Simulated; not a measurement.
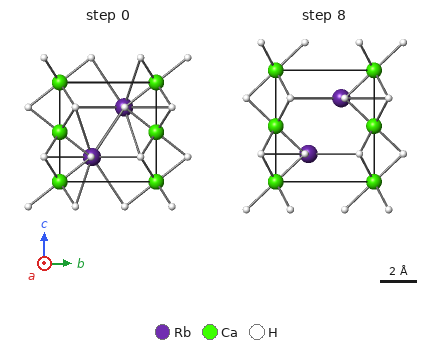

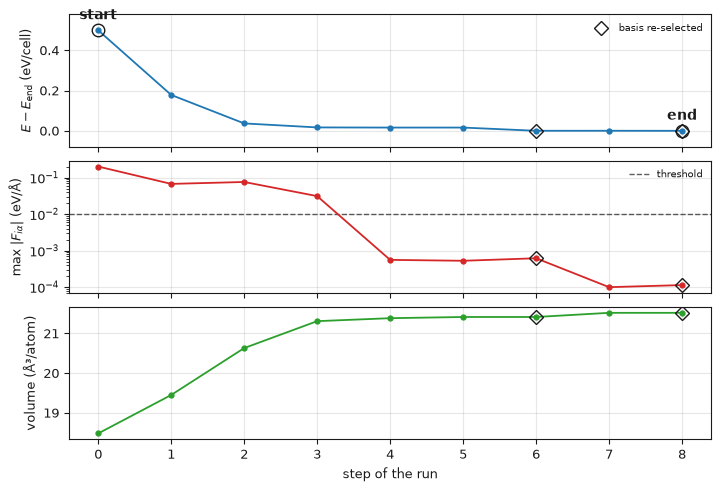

First and last geometry of a relaxation of a crystal of RbCaH₃ (built on the KVCl3-194 type type), with the history of the run. The picture is a ball-and-stick view of the cell of the calculation, seen along the a axis.

Computed with DFT, PBEsol, plane waves, PAW.

Input
```yaml
crystal:
  lattice:
    - [6.21059356, 0.0, 0.0]
    - [-3.10529678, 5.37853179, 0.0]
    - [0.0, 0.0, 5.53259491]
  atoms:
    - { symbol: Rb, position: [0.66666667, 0.33333333, 0.25] }
    - { symbol: Rb, position: [0.33333333, 0.66666667, 0.75] }
    - { symbol: Ca, position: [0.0, 0.0, 0.5] }
    - { symbol: Ca, position: [0.0, 0.0, 0.0] }
    - { symbol: H, position: [0.3257619, 0.16288095, 0.75] }
    - { symbol: H, position: [0.6742381, 0.83711905, 0.25] }
    - { symbol: H, position: [0.83711905, 0.16288095, 0.75] }
    - { symbol: H, position: [0.16288095, 0.83711905, 0.25] }
    - { symbol: H, position: [0.83711905, 0.6742381, 0.75] }
    - { symbol: H, position: [0.16288095, 0.3257619, 0.25] }
kpoints:
  mp_grid: { grid: [6, 6, 6] }
hamiltonian:
  xc: pbesol
scf:
  occupations: { method: fermi_dirac, width: 0.03 }
relax:
  f_tol: 0.01
  cell: {}
  max_steps: 120
output:
  write_density: true
  write_potential: true
  elf: true
  volumetric_format: npy
```

Command:
```bash
dft run input.yaml --threads 4 --pin off --max-ram 4608MiB --backend cpu --events-out ev --progress --plain --runs-dir out
```

Question: What do the curves and the structures tell?

Answer: It converged. The largest moves relative to the cell, 0.15 Å, are those of H5, H6, H7, H8, H9 and H10. H7 goes along [1 −1 0]. Ca and Rb stay in place. Cell: a = b 6.211 → 6.326 Å (+1.9 %), c 5.533 → 6.210 Å (+12.2 %). Volume +16.4 %. Near-neighbour distances that change, for instance: Rb1–H5 3.319 → 3.705 Å, Ca3–Ca4 2.766 → 3.105 Å, Rb1–H10 3.106 → 3.169 Å, Ca3–H10 2.232 → 2.252 Å. Among the angles between lasting bonds that change: Ca3–H8–Ca4 76.6° → 87.2°, H5–Ca3–H7 85.6° → 77.7°, H5–Ca3–H8 94.4° → 102.3°. The space group stays P6_3/mmc (No. 194). The energy falls by 0.500 eV per cell of the calculation in 6 accepted moves (8 points after the start). Largest force component: 0.2 eV/Å at the start, 0.00011 eV/Å at the end. Pressure: 2.17 GPa at the start and 0.00 GPa at the end. At 2 points the geometry stayed and the basis and grid were re-selected for the new cell (energy shift of 16.0 meV per cell of the calculation at most each time). The run took 25 s on 4 threads of Arm Neoverse V1, with other jobs on the host, peak memory 0.62 GiB.

```tsv
step	E − E(0), meV/atom	largest force component, eV/Å	pressure, GPa	volume, Å³/atom	note
0	0.00	0.2029	2.17	18.481	
1	-32.12	0.0679	1.50	19.450	
2	-46.27	0.0766	0.35	20.632	
3	-48.26	0.0314	0.16	21.310	
4	-48.33	0.0006	0.02	21.385	
5	-48.33	0.0005	0.00	21.415	
6	-49.93	0.0006	0.07	21.415	same geometry, new basis
7	-49.92	0.0001	0.00	21.520	
8	-49.95	0.0001	0.00	21.520	same geometry, new basis
```
